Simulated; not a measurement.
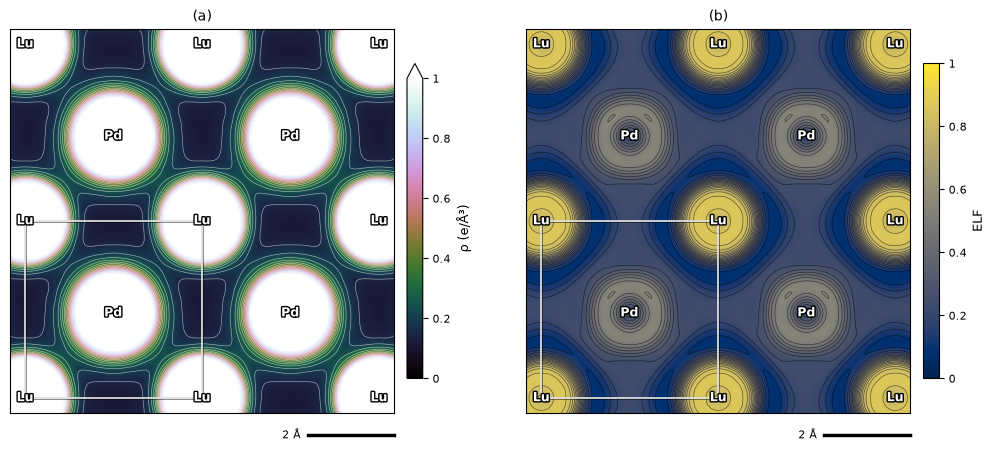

The picture shows: LuPd₃. (a) valence electron density; (b) electron localisation function on the (010) plane of the conventional cell.

Space group P4mm; started from the AuCu3 prototype; changed on purpose from its base cell (atom 1 (Lu) moved 0.08 A along y); not relaxed (largest force 0.5 eV/Å); computed without spin polarisation.

The calculation used DFT PBE, scalar-relativistic, plane waves, PAW.

The density is the valence pseudo-density of a PAW calculation; it isn't the true density close to the nuclei.

Interpret the plot.

Answer. The plane passes through Lu and Pd nuclei. Lu–Pd (2.83 Å): ρ is about 0.24 e/Å³ halfway; the ELF is about 0.15 at the midpoint (no localised pair shows between them). Lu–Pd (2.95 Å): the density is about 0.2 e/Å³ at the midpoint; the ELF is about 0.15 at the midpoint; no shared electron pair shows on this line. Between the atoms the lowest density in this plane is 0.11 e/Å³. The features right at Lu and Pd lie inside the PAW spheres, where the map follows smoothed inner orbitals and isn't to be read closely.

Does the calculation give a band gap?

Answer. It has no gap at the Fermi level at this level of theory.

Cost: a run of the PBE single point behind this (4 atoms in its input) took 20 s on 2 threads of Arm Neoverse V2, with a peak memory of 0.44 GiB. The command was `dft run input.yaml --threads 2 --pin off --max-ram 2662MiB --backend cpu --events-out ev --progress --plain --runs-dir out`. The host was shared, so the time is rough. The program was a development build.
